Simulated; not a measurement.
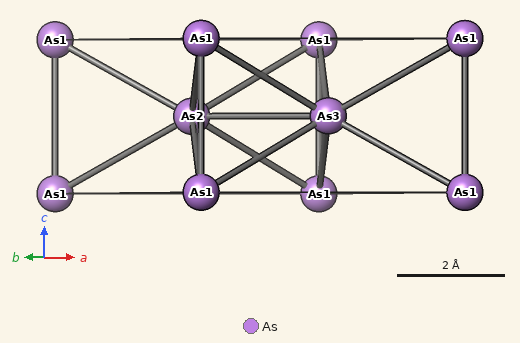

The structure as given in the input (ball-and-stick view of the cell of the calculation, seen at an oblique angle; atoms are numbered from 1 in the order of the input).

**Two runs on As**

System: As (P6/mmm, 3 atoms in the cell).
Method of run 1: DFT, BLYP, plane waves (420 eV) with PAW, scalar-relativistic, no spin polarisation.

Text and figures count atoms from 1; the logs count them from 0 in places.

Input file, run 1:
```yaml
crystal:
  lattice:
    - [4.9492639087, 0.0, 0.0]
    - [-2.4746319543, 4.2861882749, 0.0]
    - [0.0, 0.0, 2.8825928142]
  atoms:
    - { symbol: As, position: [1.0, 0.0, 0.0] }
    - { symbol: As, position: [0.3333333333, 0.6666666667, 0.5] }
    - { symbol: As, position: [0.6666666667, 0.3333333333, 0.5] }
hamiltonian:
  xc: blyp
  pseudopotentials:
    kind: paw
    paw:
      As: "pseudopotentials/As.paw"
basis:
  ecutwfc: 420
  fft_grid_basis: typed
kpoints:
  mp_grid: { grid: [8, 8, 12], shift: [0, 0, 0] }
magnetization:
  spin_polarized: false
scf:
  occupations: { method: fermi_dirac, width: 0.1 }
  lower_state_search: "off"
output:
  stress: true
```

Hardware: 2 threads of an x86-64 CPU, shared host.

Output, shortened to warnings, some set-up lines, iterations and results (run 1):
```
Basis set: ecut = 420 eV, 1215 PW (Γ), exchange–correlation on 72×72×40 points (8 copies of the dense FFT grid, shifted against one another)
Symmetry: 24 space group operations
k-points: 70 of 768
Initial density: superposition of atomic densities (neutral atoms: chi_scale 0, normalization atom), corrected by the library's trained network
[...]
SCF iter   1: F=—  HF=-14598.317889 eV  |F-HF|=—  |Δ(HF+E_count)|=         —  Δρ=9.04e-3  dr2=5.25e-2  ethr=1.77e-3  ⟨swp⟩=5.3  Hψ=7019  notcnv=0
SCF iter   2: F=—  HF=-14598.305974 eV  |F-HF|=—  |Δ(HF+E_count)|=   1.19e-2  Δρ=5.72e-3  dr2=2.20e-2  ethr=1.17e-4  ⟨swp⟩=1.0  Hψ=2450  notcnv=0
SCF iter   3: F=—  HF=-14598.299351 eV  |F-HF|=—  |Δ(HF+E_count)|=   6.62e-3  Δρ=1.19e-3  dr2=9.72e-4  ethr=4.89e-5  ⟨swp⟩=2.0  Hψ=2442  notcnv=0
SCF iter   4: F=—  HF=-14598.298751 eV  |F-HF|=—  |Δ(HF+E_count)|=   6.00e-4  Δρ=6.35e-4  dr2=1.52e-4  ethr=2.16e-6  ⟨swp⟩=2.0  Hψ=2777  notcnv=0
SCF iter   5: F=—  HF=-14598.298759 eV  |F-HF|=—  |Δ(HF+E_count)|=   7.55e-6  Δρ=8.48e-5  dr2=3.75e-6  ethr=3.38e-7  ⟨swp⟩=3.0  Hψ=3748  notcnv=0
SCF iter   6: F=—  HF=-14598.298788 eV  |F-HF|=—  |Δ(HF+E_count)|=   2.94e-5  Δρ=4.11e-5  dr2=1.10e-6  ethr=8.34e-9  ⟨swp⟩=2.0  Hψ=3479  notcnv=0
SCF iter   7: F=—  HF=-14598.298788 eV  |F-HF|=—  |Δ(HF+E_count)|=   6.55e-9  Δρ=2.08e-5  dr2=2.98e-7  ethr=2.45e-9  ⟨swp⟩=2.0  Hψ=3478  notcnv=0
SCF iter   8: F=-14598.298788 eV  HF=-14598.298788 eV  |F-HF|=1.66e-9  |Δ(HF+E_count)|=   2.26e-7  Δρ=4.24e-6  dr2=1.51e-8  ethr=2.22e-10  ⟨swp⟩=4.0  Hψ=6062  notcnv=0
SCF 1 converged in 8 iterations: F = -14598.298788 eV  dr2 = 1.51e-8
SCF converged after 8 iterations
Free energy (F): -14598.298788 eV
Harris-Foulkes:  -14598.298788 eV  (|F-HF|=1.66e-9)
Internal energy: -14598.240188 eV  (E = F + TS)
E sigma→0 (E₀):  -14598.269488 eV
Entropy (-TS):   -0.058600 eV (-19.533 meV/atom)
Fermi energy:    11.696678 eV
--- Per-component energies (eV) ---
  E_band       = -646.177883
  E_kinetic    = 307.192754
  E_local      = -4560.979340  (includes V_loc(G=0)·N_el)
  E_nonlocal   = -2020.801367
  E_hartree    = 2577.923232
  E_xc         = -233.137368
  E_vxc        = -230.661215  (∫ρ·V_xc dr)
  E_paw        = -5538.667790  (= ΣΔE_a)
  E_vpaw       = 703.222708  (= ΣTr[D̂ρ^β])
  E_aug_tail   = 0.000030  (compensation charges beyond the density's cutoff)
  E_ewald      = -5130.357198
  E_core_change = 0.586859  (= ΣΔE_core)
  E_smearing   = -0.058600  (= −TS)
  E_closure    = 0.000000  (closes the sum)
  Σ components = -14598.298788   (vs F -14598.298788, Δ=0.00e0)
--- Stress (GPa, compression-positive) ---
        2.940551       0.000000       0.000000
        0.000000       2.940551       0.000000
        0.000000       0.000000       2.398123
  P = ⅓ Tr σ = 2.7597 GPa (27.597 kbar)
```

For run 2 the input was changed thus:
```diff
-    - [4.9492639087, 0.0, 0.0]
-    - [-2.4746319543, 4.2861882749, 0.0]
-    - [0.0, 0.0, 2.8825928142]
+    - [4.8077782151, 0.0, 0.0]
+    - [-2.4038891076, 4.1636580701, 0.0]
+    - [0.0, 0.0, 2.8001875008]
```

What does this change do to the results?

With the same functional and potentials, run 2 lies 67.3 meV per atom higher. The pressure goes from 2.76 to 10.51 GPa. The volume per atom goes from 20.38 to 18.68 Å³. The cell is scaled evenly with the atoms at fixed fractional positions, so −ΔP/Δ ln V estimates the bulk modulus midway between the two volumes: about 89 GPa. The number of SCF iterations is the same. The plane waves at Γ go from 1215 to 1125.

Output, shortened to warnings, some set-up lines, iterations and results (run 2):
```
Basis set: ecut = 420 eV, 1125 PW (Γ), exchange–correlation on 72×72×40 points (8 copies of the dense FFT grid, shifted against one another)
Symmetry: 24 space group operations
k-points: 70 of 768
Initial density: superposition of atomic densities (neutral atoms: chi_scale 0, normalization atom), corrected by the library's trained network
[...]
SCF iter   1: F=—  HF=-14598.115344 eV  |F-HF|=—  |Δ(HF+E_count)|=         —  Δρ=9.80e-3  dr2=5.09e-2  ethr=1.77e-3  ⟨swp⟩=5.2  Hψ=7095  notcnv=0
SCF iter   2: F=—  HF=-14598.103867 eV  |F-HF|=—  |Δ(HF+E_count)|=   1.15e-2  Δρ=6.19e-3  dr2=2.20e-2  ethr=1.13e-4  ⟨swp⟩=1.0  Hψ=2450  notcnv=0
SCF iter   3: F=—  HF=-14598.097046 eV  |F-HF|=—  |Δ(HF+E_count)|=   6.82e-3  Δρ=1.09e-3  dr2=6.48e-4  ethr=4.89e-5  ⟨swp⟩=2.0  Hψ=2425  notcnv=0  defer=1
SCF iter   4: F=—  HF=-14598.096716 eV  |F-HF|=—  |Δ(HF+E_count)|=   3.30e-4  Δρ=5.56e-4  dr2=1.01e-4  ethr=1.44e-6  ⟨swp⟩=2.0  Hψ=2775  notcnv=0  defer=1
SCF iter   5: F=—  HF=-14598.096721 eV  |F-HF|=—  |Δ(HF+E_count)|=   5.24e-6  Δρ=9.29e-5  dr2=3.57e-6  ethr=2.25e-7  ⟨swp⟩=2.1  Hψ=2887  notcnv=0  defer=1
SCF iter   6: F=—  HF=-14598.096747 eV  |F-HF|=—  |Δ(HF+E_count)|=   2.54e-5  Δρ=3.38e-5  dr2=6.05e-7  ethr=7.92e-9  ⟨swp⟩=2.0  Hψ=3476  notcnv=0  defer=1
SCF iter   7: F=—  HF=-14598.096747 eV  |F-HF|=—  |Δ(HF+E_count)|=   3.13e-7  Δρ=1.59e-5  dr2=1.58e-7  ethr=1.34e-9  ⟨swp⟩=2.0  Hψ=3477  notcnv=0  defer=1
SCF iter   8: F=-14598.096747 eV  HF=-14598.096747 eV  |F-HF|=9.04e-10  |Δ(HF+E_count)|=   6.62e-8  Δρ=3.60e-6  dr2=1.02e-8  ethr=2.22e-10  ⟨swp⟩=4.0  Hψ=6588  notcnv=0
SCF 1 converged in 8 iterations: F = -14598.096747 eV  dr2 = 1.02e-8
SCF converged after 8 iterations
Free energy (F): -14598.096747 eV
Harris-Foulkes:  -14598.096747 eV  (|F-HF|=9.04e-10)
Internal energy: -14598.043697 eV  (E = F + TS)
E sigma→0 (E₀):  -14598.070222 eV
Entropy (-TS):   -0.053050 eV (-17.683 meV/atom)
Fermi energy:    13.167186 eV
--- Per-component energies (eV) ---
  E_band       = -584.600332
  E_kinetic    = 311.323627
  E_local      = -4323.229136  (includes V_loc(G=0)·N_el)
  E_nonlocal   = -2020.571880
  E_hartree    = 2488.947855
  E_xc         = -235.020603
  E_vxc        = -233.276567  (∫ρ·V_xc dr)
  E_paw        = -5538.744537  (= ΣΔE_a)
  E_vpaw       = 703.256747  (= ΣTr[D̂ρ^β])
  E_aug_tail   = 0.000024  (compensation charges beyond the density's cutoff)
  E_ewald      = -5281.335907
  E_core_change = 0.586859  (= ΣΔE_core)
  E_smearing   = -0.053050  (= −TS)
  E_closure    = 0.000000  (closes the sum)
  Σ components = -14598.096747   (vs F -14598.096747, Δ=0.00e0)
--- Stress (GPa, compression-positive) ---
       10.695948       0.000000      -0.000000
        0.000000      10.695948      -0.000000
       -0.000000      -0.000000      10.132696
  P = ⅓ Tr σ = 10.5082 GPa (105.082 kbar)
```

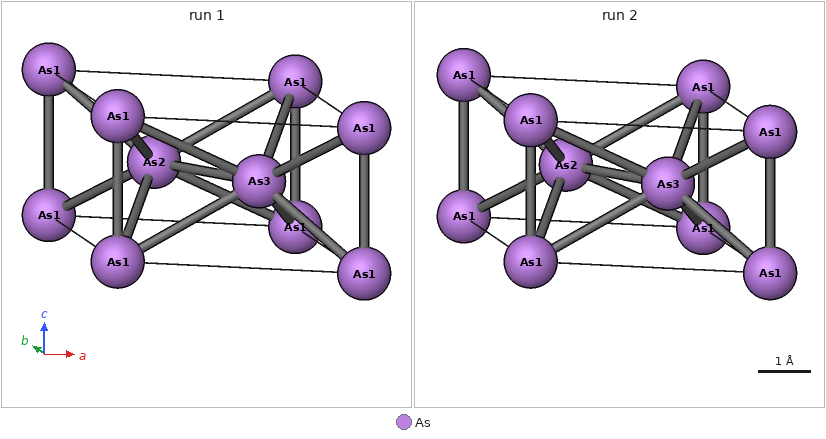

The two input geometries at one scale (ball-and-stick view of the cell of the calculation, seen slightly off an axis). No atom moves by more than 0.005 Å relative to the cell. Cell: a = b 4.949 → 4.808 Å (−2.9 %), c 2.883 → 2.800 Å (−2.9 %). Volume −8.3 %. Among the contacts that change: As1–As2 3.200 → 3.109 Å, As1–As1 2.883 → 2.800 Å, As2–As3 2.857 → 2.776 Å.

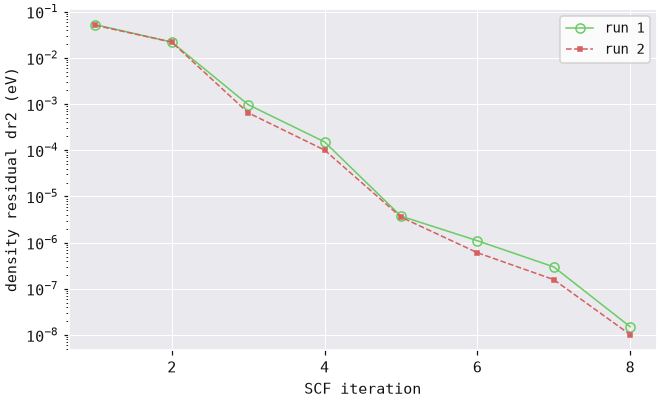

Convergence of the two runs: density residual dr2 against the SCF iteration. Run 1 takes 8 iterations in all, and run 2 takes 8.

The two runs side by side:

```csv
quantity,run 1,run 2
outcome,converged,converged
free energy per atom (eV),−4866.0996,−4866.0322
"energy per atom, smearing taken to zero (eV)",−4866.0898,−4866.0234
pressure (GPa),2.76,10.51
volume per atom (Å³),20.38,18.68
SCF iterations,8,8
irreducible k-points,70,70
plane waves at Γ,1215,1125
wall time (shared host),1.5 s,1.5 s
```

For run 2: The cell is under a pressure of 10.5 GPa at this level, so it is not at its volume of zero pressure.
